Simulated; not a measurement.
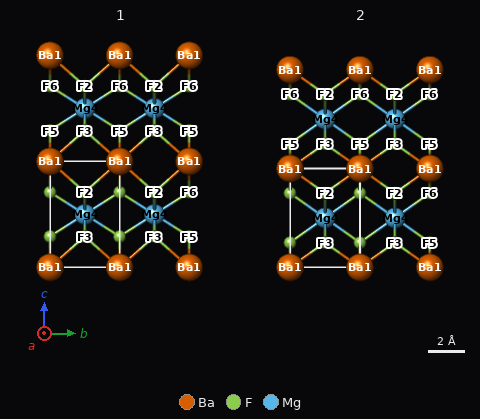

Two geometries of solid BaMgF$_{4}$ (built on the fluorite host type), drawn at one scale. One is the start of a relaxation, the other its converged end. The picture is a ball-and-stick view of the cell of the calculation, repeated 1 × 2 × 2 with one cell outlined, seen along the a axis.

Method: DFT, PBE, plane waves, PAW. Settings: plane-wave cutoff 420 eV; k-point mesh 6 × 6 × 4; occupations fermi dirac; smearing width 0.02 eV; no spin polarisation; cell and atoms relaxed; force threshold 0.005 eV/Å.

Which geometry has the lower energy?

Structure 1 is the relaxed one. The energy falls by 244 meV per atom in 7 accepted moves (10 points after the start). Largest force component: 2.7 eV/Å at the start, under 0.0001 eV/Å at the end. The pressure goes from 14.06 to 0.00 GPa. The SCF was repeated 3 times at an unchanged geometry on a basis and grid sized afresh for the cell, which shifted the energy by 5.9 meV per atom at most. The largest moves relative to the cell, 0.24 Å, are those of F2, F3, F5 and F6. F2 goes along −c. Ba and Mg stay in place. Cell: a = b 3.922 → 3.904 Å (−0.5 %), c 5.546 → 5.944 Å (+7.2 %). Volume +6.2 %. Among the contacts that change: Ba1–F2 2.402 → 2.608 Å, F2–Mg4 2.402 → 2.314 Å. Bond angles that change, for instance: Ba1–F3–Ba1 109.5° → 96.9°, Mg4–F3–Mg4 109.5° → 115.1°. The space group stays P4/mmm (No. 123).

Run time: the PBE relaxation behind this (6 atoms in its input) took 14 s on 4 threads of Arm Neoverse V1, with a peak memory of 0.44 GiB. The command was `dft run input.yaml --threads 4 --pin off --max-ram 6451MiB --backend cpu --events-out ev --progress --plain --runs-dir out`. The machine was shared, and the program was a development build.
